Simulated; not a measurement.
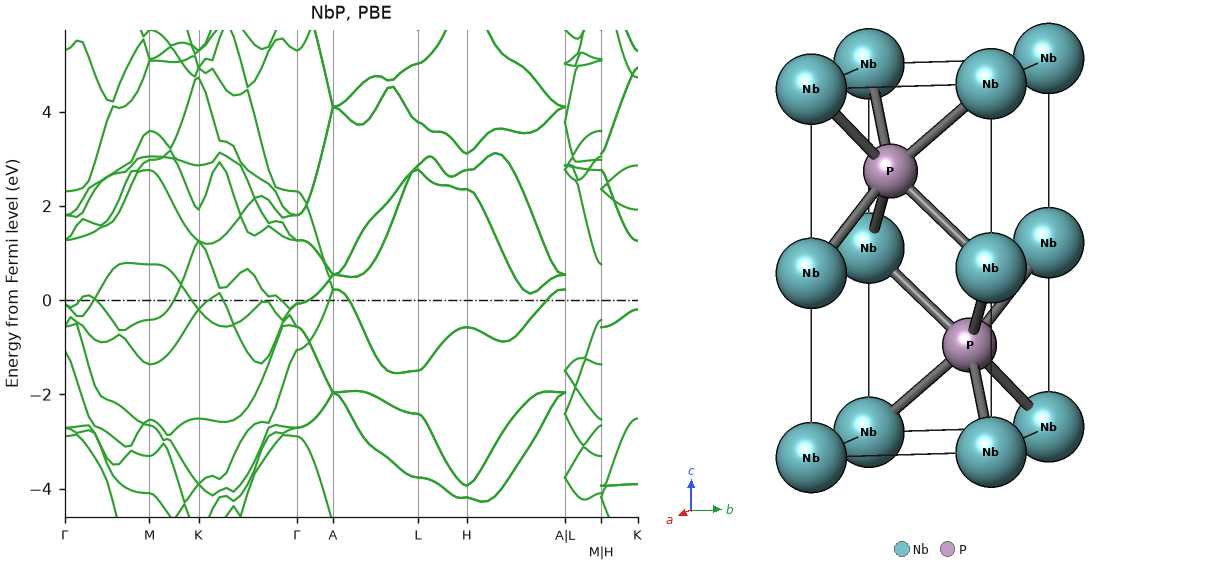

Band structure of NbP, space group P6_3/mmc, 4 atoms in the cell, beside the structure. DFT PBE, scalar-relativistic, plane waves, PAW, no spin polarisation, 15×15×8 k mesh, 420 eV cutoff, Gaussian smearing of 0.1 eV. Energies are counted from the Fermi level.

A metal: 3 bands cross the Fermi level along this path. The last band that the electron count would fill rises to 0.40 eV above the Fermi level between Γ and A, leaving holes there, and the next band dips to 0.19 eV below it between K and Γ, holding electrons: an overlap of 0.58 eV. Bands cross the Fermi level on Γ–M, M–K, K–Γ, Γ–A, A–L and H–A, and not on L–H, L–M and H–K. At Γ the nearest levels lie 0.07 eV below and 1.27 eV above the Fermi level.

The structure is an invented one, so it need not be a known or stable phase.

Run time: the PBE single point behind this (4 atoms in its input) took 51 s on one thread of Arm Neoverse V1, with a peak memory of 0.5 GiB. The host was shared with other jobs. The program was a development build.
